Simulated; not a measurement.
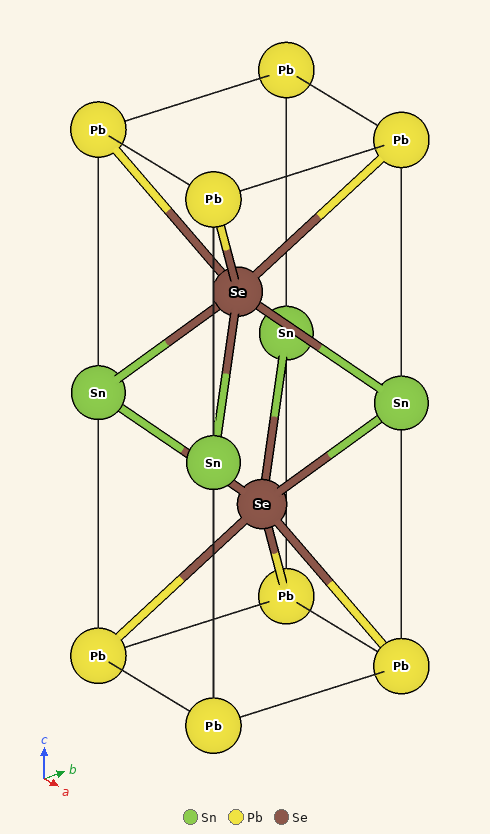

Ball-and-stick representation of a periodic structure, projected slightly off an axis. The edges of the conventional unit cell are marked. Cell: a = 4.25 Å, b = 4.25 Å, c = 7.54 Å, α = 90.00°, β = 90.00°, γ = 120.00°.

The model was built from a structure type filled with these elements by a generator (whether the compound takes this form wasn't checked). Earlier steps of the study may have refined or changed the cell and positions. The program was used for an electronic-structure calculation on it.

> In words:

The stoichiometry is SnPbSe₂. The symmetry is that of P-3m1 (No. 164), on a primitive hexagonal lattice. The cell has 4 atoms, namely 1 Sn, 1 Pb, 2 Se. Each Sn is bonded to six Se in an octahedral arrangement at about 3.1 Å. Pb bonds to six Se in an octahedral arrangement at about 3.1 Å. Se is surrounded by three Sn and three Pb in a distorted trigonal prismatic arrangement (about 3.1 Å to Sn, 3.1 Å to Pb). The bonds build a three-dimensional framework.

Run with DFT PBE, scalar-relativistic, plane waves, PAW and these settings: 420 eV cutoff, k-points on a 12×12×6 grid, Gaussian smearing of 0.1 eV, no spin polarisation.

> Classify it as metallic or gapped, with the value.

No gap: in this calculation bands cross the Fermi level.

> Give the Bader charge of each element.

Sn +0.88 e; Pb +0.85 e; Se -0.86 e.

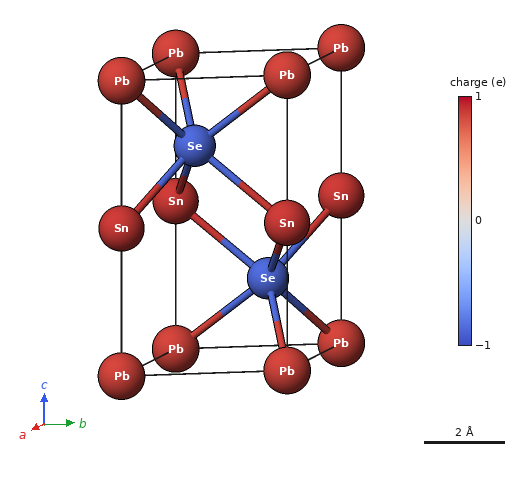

The atoms coloured by those charges. The run's cell of 4 atoms is drawn.

> Is the structure in equilibrium?

Yes. All forces vanish to within 0.01 eV/Å. The pressure is 0.0 GPa, close to zero.

Time and hardware: the PBE single point behind this (4 atoms in its input) needed 78 s of wall time on one thread of Arm Neoverse V2, with a peak memory of 0.8 GiB. Command: `dft run input.yaml --threads 1 --pin off --max-ram 2560MiB --backend cpu --events-out ev --progress --plain --runs-dir out`. The host was shared, and the program was a development build.
